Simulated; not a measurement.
B$_{4}$C (Im-3m, No. 229): coordinates from a relaxation with DFT PBE, scalar-relativistic, plane waves, PAW; the starting structure was generated, so it need not be a known form of this composition.

```xyz
10
Lattice="3.9720 0.0000 0.0000 0.0000 3.9720 0.0000 0.0000 0.0000 3.9720" Properties=species:S:1:pos:R:3 pbc="T T T"
B     0.9930    0.9930    0.9930
B     2.9790    0.9930    0.9930
B     0.9930    0.9930    2.9790
B     0.9930    2.9790    0.9930
C     0.0000    0.0000    0.0000
B     2.9790    2.9790    2.9790
B     0.9930    2.9790    2.9790
B     2.9790    2.9790    0.9930
B     2.9790    0.9930    2.9790
C     1.9860    1.9860    1.9860
```

**What will a HAADF-like image along [210] show? Simulation: incoherent imaging, intensity Z^1.7 per atom, probe width 0.63 Å, thin sample. The probe carries 15 % of its weight in a tail 2.5 times as wide. Shot noise was added.**

The columns repeat on a centred rectangular net of 1.78 × 3.97 Å (plane group c2mm). The brightest columns hold 2 B per repeat; in falling brightness follow 1 C (about 65 %). Brightness is counted from the darkest point of the image. The shortest distance between visible columns is 0.89 Å in projection (between B columns). Along the beam the structure repeats every 8.88 Å (by the cell; the image doesn't show it).

| column | atoms along the beam per repeat | peak brightness |
| --- | --- | --- |
| B | 2 B | 100 % |
| C | 1 C | 65 % |

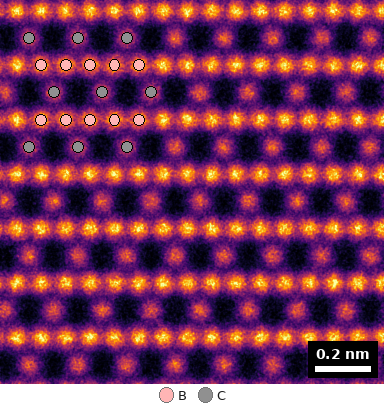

The simulated image, with the columns of the model marked in one corner.

Timing: the PBE cell relaxation behind this (5 atoms in its input) took 20 s on one thread (processor not recorded). Command: `dft run input.yaml --threads 1 --pin off --max-ram 2560MiB --backend cpu --events-out ev --progress --plain --runs-dir out`. The program was a development build.
